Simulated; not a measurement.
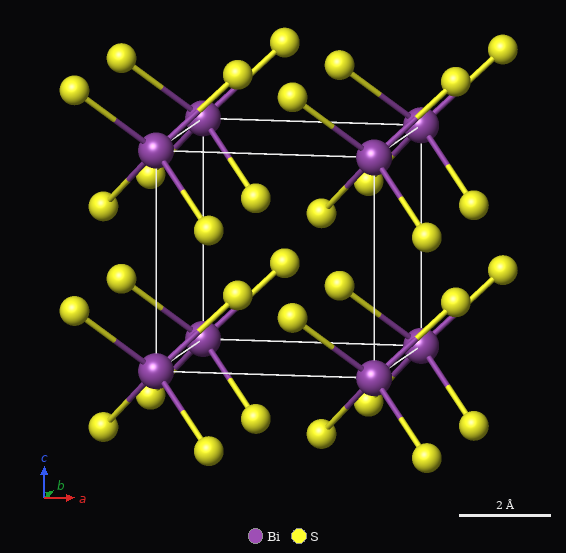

An orthographic ball-and-stick view of the structure, slightly off an axis. The conventional unit cell is outlined; an atom on or near a face, edge or corner is repeated at each equivalent position. Finite groups of bonded atoms are drawn whole. Cell: a = 4.91 Å, b = 4.91 Å, c = 4.91 Å, α = 90.00°, β = 90.00°, γ = 90.00°.

The initial geometry was a structure type filled with these elements by a generator (whether the compound takes this form wasn't checked). Earlier steps of the study may have refined or changed the cell and positions. The program was used for an electronic-structure calculation on it.

Question: Give a description of the structure.

Answer: The formula is BiS4. Its lattice is primitive cubic, its space group P-43m (No. 215). The cell comprises 1 formula unit: 1 Bi, 4 S. The neighbours of Bi are four S in a tetrahedral arrangement at about 2.6 Å. About every S there is one Bi at about 2.6 Å. The bonds build separate BiS4 groups.

Level of theory: DFT PBE, scalar-relativistic, plane waves, PAW. Settings were a kinetic-energy cutoff of 420 eV, an 8×8×8 k-point grid, Gaussian smearing of 0.1 eV, no spin polarisation.

Question: Is it conducting or gapped at this level?

Answer: No gap: in this calculation bands cross the Fermi level.

Question: What are the atomic charges by Bader's partition?

Answer: Bi +1.10 e; S -0.28 e.

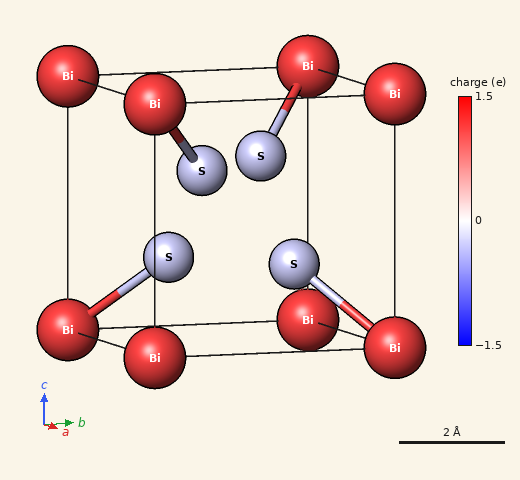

The atoms coloured by those charges. The run's cell of 5 atoms is drawn.

Question: Is the structure in equilibrium?

Answer: Yes. The largest force is 0.01 eV/Å. The pressure is 0.0 GPa, close to zero.

Cost: the PBE single point behind this (5 atoms in its input) took 82 s of wall time on one thread of Arm Neoverse V1, with a peak memory of 0.45 GiB. Launch command: `dft run input.yaml --threads 1 --pin off --max-ram 2560MiB --backend cpu --events-out ev --progress --plain --runs-dir out`. The host was shared, and the program was a development build.
